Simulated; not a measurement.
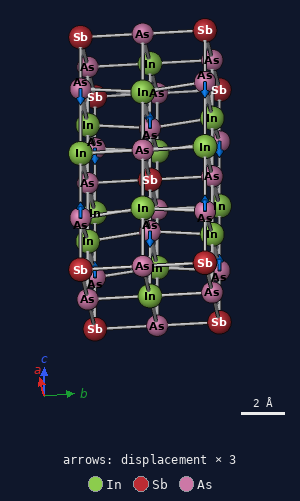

This is a relaxation of a crystal of In$_{3}$SbAs$_{4}$ (built on the Li3TaO4-139 type type). The starting structure is drawn; blue arrows show the displacements (the part carried along by the change of the cell is left out), 3 times their true length.

The picture is a ball-and-stick view of the conventional cell (2 times the calculation's cell), seen from a free direction. Lengths and directions refer to the drawn axes.

Computed with DFT, PBEsol, plane waves, PAW. Set-up: plane-wave cutoff 420 eV; k-point mesh 6 × 6 × 6; occupations fermi dirac; smearing width 0.03 eV; no spin polarisation; cell and atoms relaxed; force threshold 0.01 eV/Å; at most 120 steps.

Question: Describe the change and its energy.

Answer: After 5 accepted moves (7 points after the start) the energy has fallen by 1.192 eV per cell of the calculation. The largest force component goes from 0.5 to 0.00023 eV/Å. The pressure goes from −7.16 to 0.00 GPa. At 2 points the geometry stayed and the basis and grid were re-selected for the new cell (energy shift of 5.7 meV per cell of the calculation at most each time). The largest moves relative to the cell, 0.30 Å, are those of As atoms. Sb and In stay in place. Cell: a = b 5.900 → 5.675 Å (−3.8 %), c 12.455 → 11.338 Å (−9.0 %). Volume −15.8 %. Near-neighbour distances that change, for instance: As–In 3.461 → 2.848 Å, As–In 3.114 → 2.835 Å, As–In 2.970 → 2.837 Å, As–Sb 2.950 → 2.837 Å. Bond angles that change, for instance: In–As–In 166.6° → 179.5°, As–In–As 166.6° → 179.5°, As–In–As 96.7° → 90.3°. The space group stays I4/mmm (No. 139).

Cost: the PBEsol relaxation behind this (8 atoms in its input) took 1.7 min on 4 threads of Intel Xeon at 2.5 GHz (Skylake/Cascade Lake), with a peak memory of 0.99 GiB. The command was `dft run input.yaml --threads 4 --pin off --max-ram 4608MiB --backend cpu --events-out ev --progress --plain --runs-dir out`. The host was shared, so the time is rough. The program was a development build.
